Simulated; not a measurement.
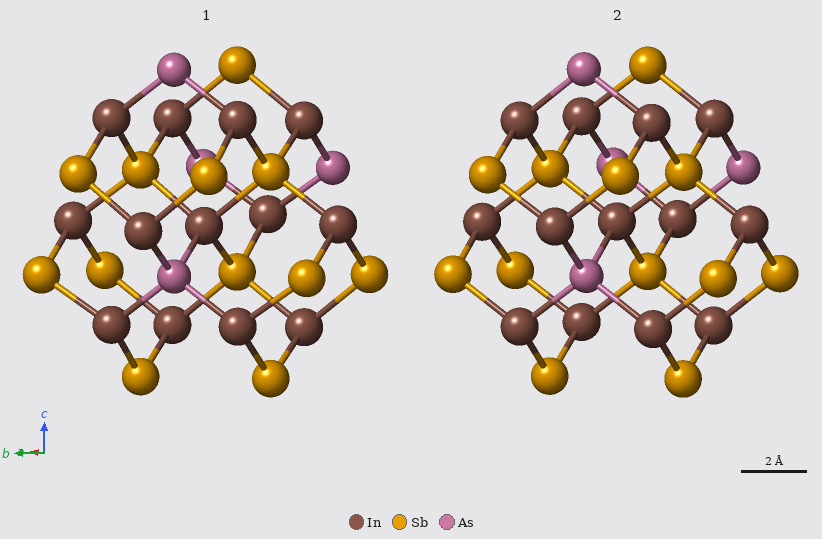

Two geometries of a crystal of In32Sb24As8 (a generated structure, set up in P1), drawn at one scale. One is the start of a relaxation, the other its converged end. A ball-and-stick model of the atoms within 5.8 Å of the atom that moves most (axes of the cell of the calculation (origin shifted)), seen from a free direction.

The calculation used DFT, PBEsol, PAW, plane waves. (plane-wave cutoff 420 eV; k-point mesh 1 × 1 × 1; mesh shifted by (0.25, 0.25, 0.25); no spin polarisation; cell relaxed at fixed shape; force threshold 0.03 eV/Å; at most 80 steps)

> Which geometry has the lower energy?

Structure 1 is the relaxed one. Over 4 geometry steps the energy falls by 31.0 meV per atom. Largest force component: 1.1 eV/Å at the start, 0.019 eV/Å at the end. The pressure goes from 0.29 to 0.00 GPa. The atom that moves furthest relative to the cell is an In atom (0.18 Å along [−2 2 −3]). Largest moves by element: In 0.18 Å, As 0.08 Å, Sb 0.07 Å. The volume changes by −0.2 %, with a = b = c 12.824 → 12.816 Å (−0.1 %). Near-neighbour distances that change, for instance: As–In 2.823 → 2.647 Å, As–In 2.797 → 2.646 Å, As–In 2.795 → 2.666 Å, As–In 2.770 → 2.650 Å. Bond angles that change, for instance: Sb–In–Sb 110.5° → 105.2°, Sb–In–As 108.4° → 113.6°, Sb–In–Sb 109.6° → 106.5°. Within 0.06 Å the space group is P1 at the start and P-42_1m at the end; at a tighter tolerance it can be lower. The run took 6.3 s on 1 × NVIDIA GB200 with 8 threads of Arm Neoverse-V2, peak memory 2.2 GiB.
